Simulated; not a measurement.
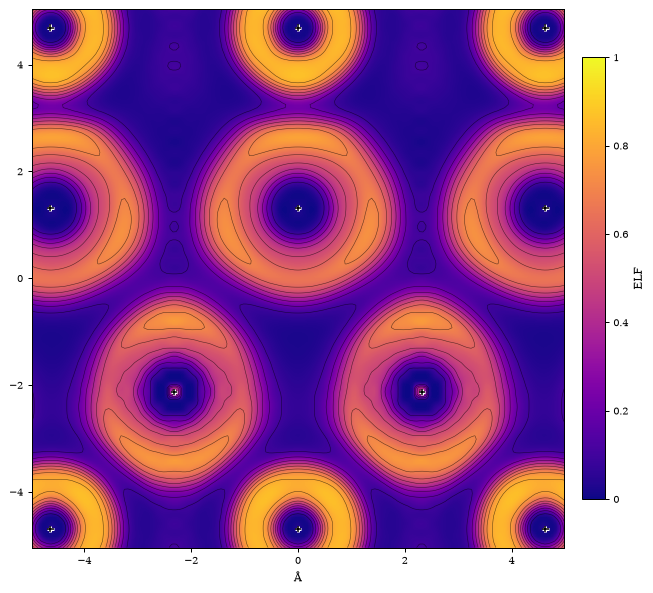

The electron localisation function on a plane through atoms (crosses mark nuclei in the plane).

The calculation used an electronic-structure code, DFT PBE, scalar-relativistic, plane waves, PAW.

Candidates:
A. LaTe₂, a = 4.63 Å, b = 4.63 Å, c = 9.39 Å, α = 90.00°, β = 90.00°, γ = 90.00°. Space group P4/nmm; started from the UAs2 prototype; changed on purpose from its base cell (volume × 1.040).
B. LaNbO₄, a = 5.49 Å, b = 5.49 Å, c = 11.95 Å, α = 90.00°, β = 90.00°, γ = 90.00°. Space group I4₁/a; started from the scheelite prototype; changed on purpose from its base cell (volume × 1.040); computed pressure about −4 GPa in this cell.

> Which system is this?

Candidate A: LaTe₂ on the (100) plane of the conventional cell, which holds La and Te. La–Te (3.38 Å): the ELF peaks at about 0.80 in the valence shell of Te, 1.4 Å from its nucleus, and drops to about 0.20 between the two atoms. La–Te (3.46 Å): the ELF peaks at about 0.70 in the valence shell of Te, 1.3 Å from its nucleus, and drops to about 0.15 between the two atoms.

Run times: of two timed runs behind this (PBE fixed-volume relaxation; inputs of 6 to 12 atoms), the shorter took 5.9 s of wall time and the longer 40 s, on 4 threads of Arm Neoverse V1 or Intel Xeon 6975P-C (Granite Rapids). The hosts were shared, so the times are rough. The program was a development build.
